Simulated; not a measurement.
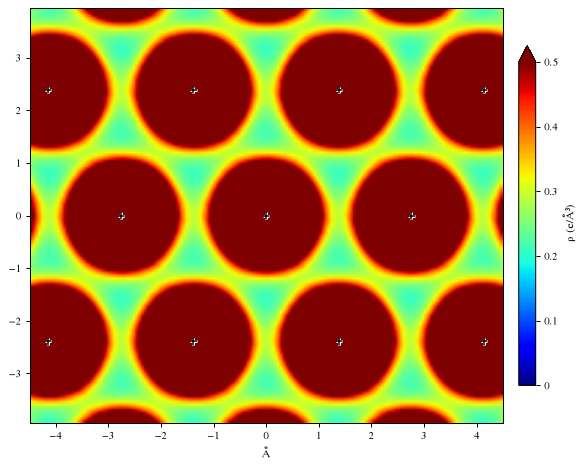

The valence charge density (pseudo) on a plane through atoms (crosses mark nuclei in the plane).

Method: DFT, LDA (PW92), plane waves (420 eV) with PAW, scalar-relativistic.

Candidates:
A. Pd, a = 2.76 Å, b = 2.76 Å, c = 4.65 Å, α = 90.00°, β = 90.00°, γ = 120.00°. Space group P6₃/mmc; set up as Pd, hcp; a generated structure, not necessarily the stable one; changed on purpose from its base cell (volume × 1.08); computed pressure about −14 GPa in this cell; the program warned that a starting moment wasn't kept; spin-polarised, but the moments vanished.
B. Cr, a = 4.94 Å, b = 4.94 Å, c = 4.94 Å, α = 90.00°, β = 90.00°, γ = 90.00°. Space group Fd-3m; set up as Cr, diamond; a generated structure, not necessarily the stable one; a base cell at its own volume; computed pressure about 4 GPa in this cell; spin-polarised.

**Which candidate gave the map?**

Candidate A: Pd on the (001) plane of the conventional cell, which holds Pd. Pd–Pd (2.76 Å): ρ at the midpoint is about 0.29 e/Å³.

Of two timed runs behind this (inputs of 2 atoms), the shorter took 6.7 s of wall time and the longer 15 s, on 2 threads (processor not recorded). The program was a development build.
